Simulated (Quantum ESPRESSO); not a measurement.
**PtS₂: single-point calculation (part 4 of 4)**

The same run, continued: PtS₂ (C2/m, 3 atoms in the cell); Kohn-Sham DFT of a periodic cell, PBEsol, DFT+U, PseudoDojo 0.4 SR PBEsol stringent, spin-polarised (Quantum ESPRESSO 7.5); cutoff 857.16 eV, 4×4×4 k-mesh, Gaussian smearing of 0.05 eV, collinear spins. The structure was built on a prototype by a generator; it need not be a known phase. The settings are looser than a standard set-up, so the numbers are not reference values.

Geometry of the input (Å; fractional positions):
```
3.1165  -1.9105  0.0000
3.1165  1.9105  0.0000
-0.0031  0.0000  4.3949
Pt 0.0000  0.0000  0.0000
S  0.6879  0.6879  0.2889
S  0.3121  0.3121  0.7111
```

File occup.txt:
```
 1.0000  0.0000  0.0000  0.0000  0.0000
 0.0000  1.0000  0.0000  0.0000  0.0000
 0.0000  0.0000  1.0000  0.0000  0.0000
 0.0000  0.0000  0.0000  1.0000  0.0000
 0.0000  0.0000  0.0000  0.0000  1.0000
 0.0129  0.0840 -0.0423 -0.0180  0.0598
 0.0840  0.5463 -0.2754 -0.1169  0.3890
-0.0423 -0.2754  0.1388  0.0589 -0.1961
-0.0180 -0.1169  0.0589  0.0250 -0.0832
 0.0598  0.3890 -0.1961 -0.0832  0.2769
 0.0000  0.0000  0.0000  0.0000  0.0000
 0.0000  0.0000  0.0000  0.0000  0.0000
 0.0000  0.0000  0.0000  0.0000  0.0000
 0.0000  0.0000  0.0000  0.0000  0.0000
 0.0000  0.0000  0.0000  0.0000  0.0000
 0.0000  0.0000  0.0000  0.0000  0.0000
 0.0000  0.0000  0.0000  0.0000  0.0000
 0.0000  0.0000  0.0000  0.0000  0.0000
 0.0000  0.0000  0.0000  0.0000  0.0000
 0.0000  0.0000  0.0000  0.0000  0.0000
 0.0000  0.0000  0.0000  0.0000  0.0000
 0.0000  0.0000  0.0000  0.0000  0.0000
 0.0000  0.0000  0.0000  0.0000  0.0000
 0.0000  0.0000  0.0000  0.0000  0.0000
 0.0000  0.0000  0.0000  0.0000  0.0000
 0.0000  0.0000  0.0000  0.0000  0.0000
 0.0000  0.0000  0.0000  0.0000  0.0000
 0.0000  0.0000  0.0000  0.0000  0.0000
 0.0000  0.0000  0.0000  0.0000  0.0000
 0.0000  0.0000  0.0000  0.0000  0.0000
```

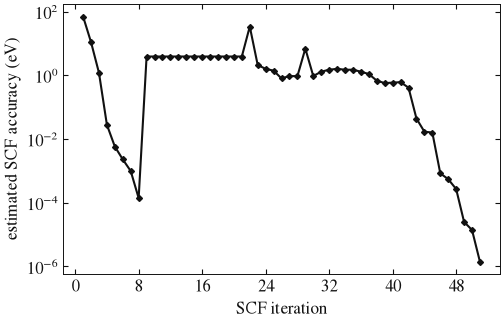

Figure 1. Convergence of the self-consistent field: estimated SCF accuracy against the iteration. The field takes 51 iterations in all.

Results in brief:

```tsv
quantity	value
outcome	converged
space group (tolerance 0.01 Å)	C2/m (12)
electrons treated	30
free energy	−4147.0117 eV
net moment of the cell (fixed by the input)	4.00 μB
integrated absolute moment	4.00 μB
largest force (length of the vector)	0.744 eV/Å
hardware	1 thread of Arm Neoverse V2, 24 GiB of memory available, shared host
wall time	8.1 min
peak memory	0.17 GiB
```

Settings noted for this run: k set to [4, 4, 4] (from [3, 3, 3]); ecut_scale set to 0.7. The settings depart from the standard set-up of this series, which can bear on the numbers. Notes on the run: negative rho. Points of doubt noted for this run: coarse mesh. Spin–orbit coupling is left out, which matters for Pt.
